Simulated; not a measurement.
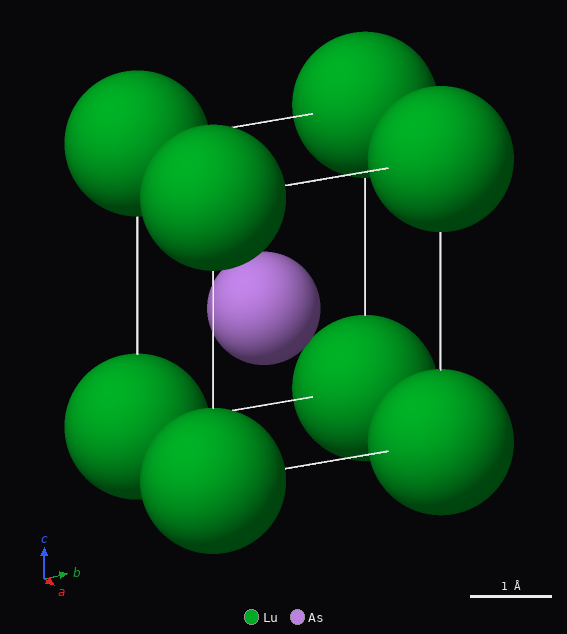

Spheres-only representation of a periodic structure, projected slightly off an axis. The simulation cell is drawn as a box.

```yaml
crystal:
  lattice:
    - [3.93566, 0.00000, 0.00000]
    - [-1.96783, 3.40838, 0.00000]
    - [0.00000, 0.00000, 3.58531]
  atoms:
    - { symbol: Lu, position: [0.00000, 0.00000, 0.00000] }
    - { symbol: As, position: [0.66667, 0.33333, 0.50000] }
```

All computed values are from DFT PBE, scalar-relativistic, plane waves, PAW. Settings: cutoff 420 eV, k-point mesh 10×10×10, Gaussian smearing of 0.05 eV, no spin polarisation.

> What charge does Bader's analysis assign to each element?

Lu +1.63 e; As -1.63 e.

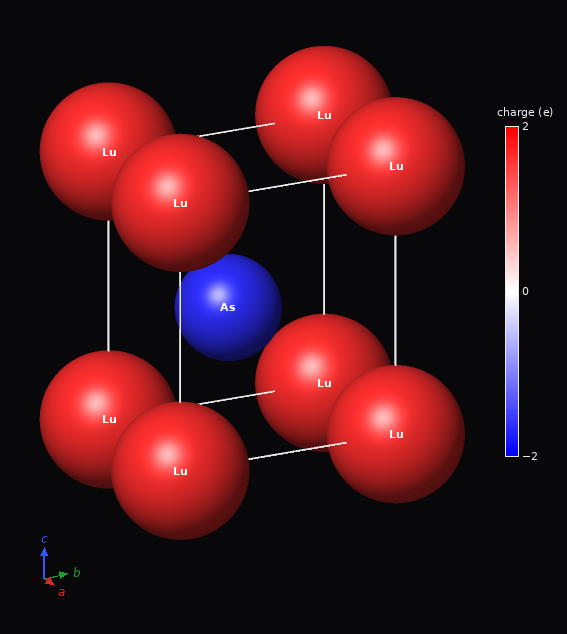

The atoms coloured by those charges.

The initial geometry was a structure type filled with these elements by a generator (whether the compound takes this form wasn't checked). Earlier steps of the study, as a rule a relaxation of our own, may have changed the cell and positions, so they can lie some per cent off the listed ones. A calculation with the program used it as input.

Run time: the PBE single point behind this (2 atoms in its input) took 25 s on 2 threads of Arm Neoverse V2, with a peak memory of 0.46 GiB. Launch command: `dft run input.yaml --threads 2 --pin off --max-ram 2662MiB --backend cpu --events-out ev --progress --plain --runs-dir out`. The host was shared with other jobs. The program was a development build.
